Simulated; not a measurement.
**PbF2: density, localisation and related maps**

The calculation's input:

```
crystal:
  lattice:
    - [4.0701244291, 0.0, 0.0]
    - [-2.0350622146, 3.5248311522, 0.0]
    - [0.0, 0.0, 5.2309348019]
  atoms:
    - { symbol: Pb, position: [0.3333333333, 0.6666666667, 0.25] }
    - { symbol: Pb, position: [0.6666666667, 0.3333333333, 0.75] }
    - { symbol: F, position: [0.0, 0.0, 0.0] }
    - { symbol: F, position: [0.0, 0.0, 0.5] }
    - { symbol: F, position: [0.3333333333, 0.6666666667, 0.75] }
    - { symbol: F, position: [0.6666666667, 0.3333333333, 0.25] }
scf:
  occupations: { method: fixed }
output:
  forces: true
  stress: true
  eigenvalues: true
  write_density: true
  write_potential: true
  elf: true
  volumetric_format: npy
hamiltonian:
  xc: r2scan
basis:
  ecutwfc: 520
kpoints:
  mp_grid: { grid: [9, 9, 6] }
relax:
  f_tol: 0.003
  max_steps: 60
  cell: { stress_tol: 0.03, p_target: 25 }
```

Command:

```sh
dft run input.yaml --threads 4 --pin off --max-ram 10240MiB --backend cpu --events-out ev --progress --plain --runs-dir out
```

Below, planes, directions and counts refer to the conventional cell (a = 4.04 Å, b = 4.04 Å, c = 5.16 Å, α = 90.00°, β = 90.00°, γ = 120.00°).

The fields are those of the relaxed geometry.

Space group P6₃/mmc; a generated structure, not necessarily the stable one; computed pressure about 25 GPa in this cell.

These are results of DFT r2SCAN, scalar-relativistic, plane waves, PAW, not measurements.

In a PAW calculation such maps are meaningful between the atoms, not at the nuclei.

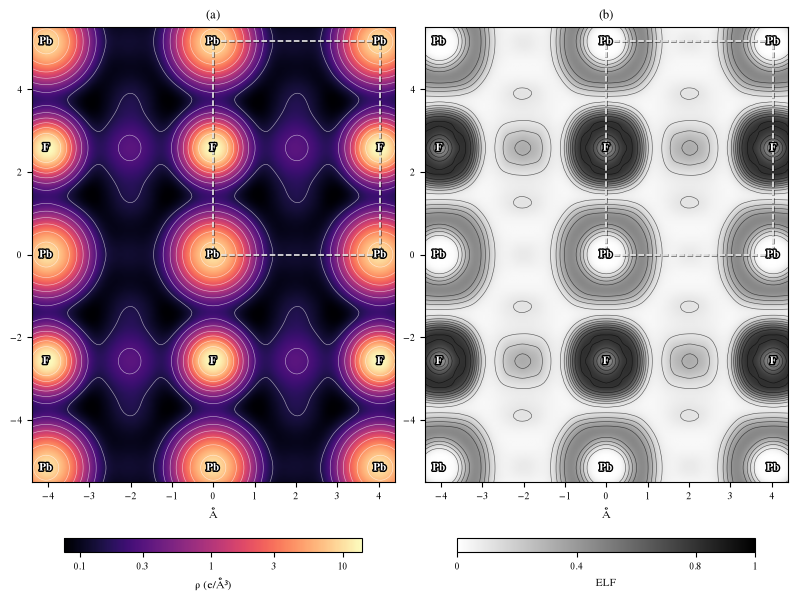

Figure 1. (a) valence pseudo-density; (b) electron localisation function on the (100) plane of the conventional cell.

> Read the bonding off the picture.

Atoms in the plane: Pb and F.
Pb–F (2.58 Å): the density is about 0.25 e/Å³ at the midpoint, with its minimum of 0.22 e/Å³ about 1.4 Å from Pb; the ELF is about 0.15 at the midpoint: no shared electron pair shows on this line.
Between the atoms the lowest density in this plane is 0.08 e/Å³.

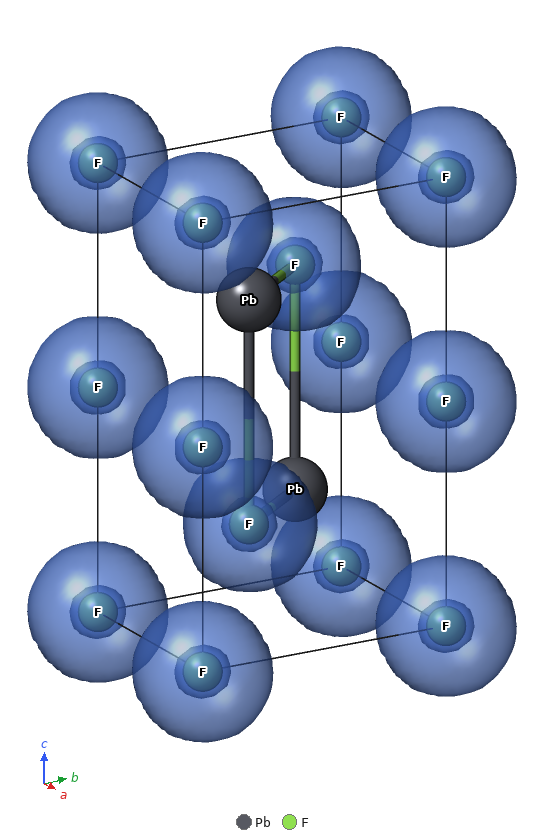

Figure 2. Isosurface of the ELF at 0.7 (blue), seen slightly off an axis. Only the valence region is drawn (cores and ρ < 0.01 e/Å³ removed). Sticks mark near contacts.

> Where are the electrons localised?

At this value the surface marks out four regions wrapped around F (the valence shell of each), counted in one cell of 6 atoms. Any copies at cell faces, edges or corners count once. Along the contacts the grid gives the following. Pb–F (2.33 Å): the ELF is about 0.15 at the midpoint: no localised pair shows between them.

> Does the calculation make it a metal, or give it a gap?

It is gapped, with a Kohn–Sham gap of 4.7 eV on the k-point mesh, an upper bound to the gap of this method.

Cost: the r2SCAN cell relaxation behind this (6 atoms in its input) took 32 s (wall time) on 4 threads of Intel Xeon Platinum 8375C (Ice Lake), with a peak memory of 0.7 GiB. The host was shared, and the program was a development build.
